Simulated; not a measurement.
WSe$_{2}$

The calculation's input:

```
crystal:
  lattice:
    - [5.81034139, 0.0, 0.0]
    - [0.0, 5.81034139, 0.0]
    - [0.0, 0.0, 3.88404067]
  atoms:
    - { symbol: W, position: [0.5, 0.5, 0.5] }
    - { symbol: W, position: [0.0, 0.0, 0.0] }
    - { symbol: Se, position: [0.695572, 0.695572, 0.0] }
    - { symbol: Se, position: [0.804428, 0.195572, 0.5] }
    - { symbol: Se, position: [0.304428, 0.304428, 0.0] }
    - { symbol: Se, position: [0.195572, 0.804428, 0.5] }
kpoints:
  mp_grid: { grid: [4, 4, 6] }
hamiltonian:
  xc: pbesol
scf:
  occupations: { method: fermi_dirac, width: 0.03 }
relax:
  f_tol: 0.01
  cell: {}
  max_steps: 120
output:
  write_density: true
  write_potential: true
  elf: true
  volumetric_format: npy
```

Run with:

```sh
dft run input.yaml --threads 2 --pin off --max-ram 2211MiB --backend cpu --events-out ev --progress --plain --runs-dir out
```

Below, planes, directions and counts refer to the conventional cell (a = 6.14 Å, b = 6.14 Å, c = 3.31 Å, α = 90.00°, β = 90.00°, γ = 90.00°).

The fields are those of the run's last geometry, not of the input's.

Space group P4₂/mnm; a cell that goes back to a database of computed crystals (as listed there, or changed since), not necessarily the ambient phase; started from the MgH2-136 prototype, which need not be the ambient phase.

Computed with DFT, PBEsol, plane waves, PAW.

In a PAW calculation such maps are meaningful between the atoms, not at the nuclei.

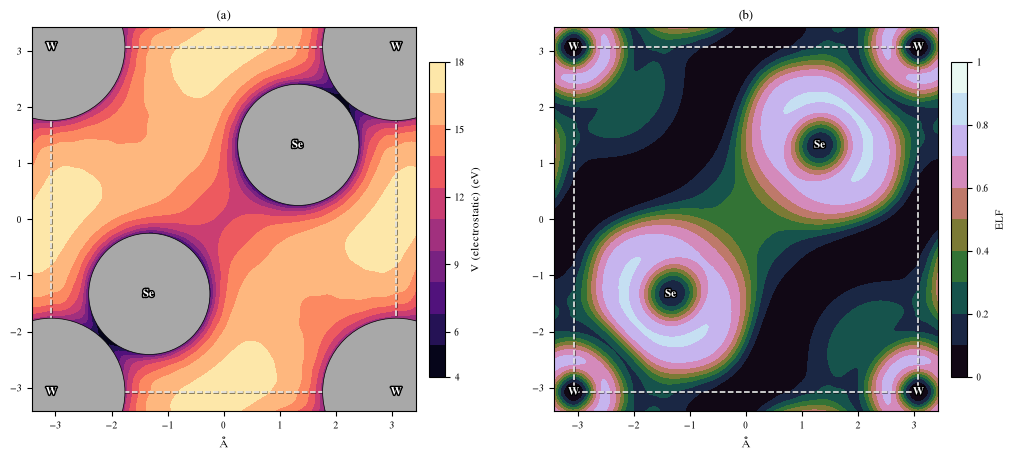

Figure 1. (a) electrostatic potential energy of an electron; (b) ELF on the (001) plane of the conventional cell. Grey discs cover the atomic cores in the potential map.

Question: Interpret the plot.

Answer: The plane passes through W and Se nuclei.
W–Se (2.47 Å): the ELF is about 0.40 at the midpoint.
The features right at W lie inside the PAW spheres, where the map follows smoothed inner orbitals and isn't to be read closely.
Outside the cores the potential energy rises away from the atoms and is highest about 2.2 Å from the nearest atoms; its zero is arbitrary.

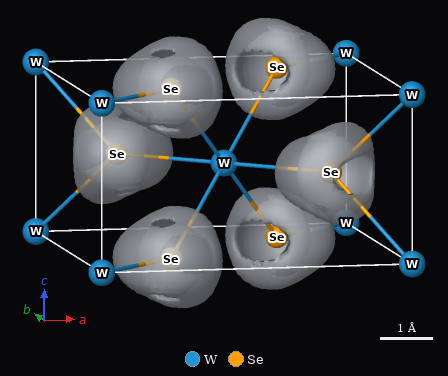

Figure 2. Isosurface of the ELF at 0.75 (grey), seen slightly off an axis. Core shells and regions of very low density are left out. Sticks mark near contacts.

Question: Where are the electrons localised?

Answer: The surface consists of four regions wrapped around Se (the valence shell of each), counted in one cell of 6 atoms. Regions shared between cells count once.

Cost: the PBEsol relaxation behind this (6 atoms in its input) took 58 s of wall time on 2 threads of AMD EPYC (Zen 3), with a peak memory of 0.55 GiB. The host was shared, and the program was a development build.
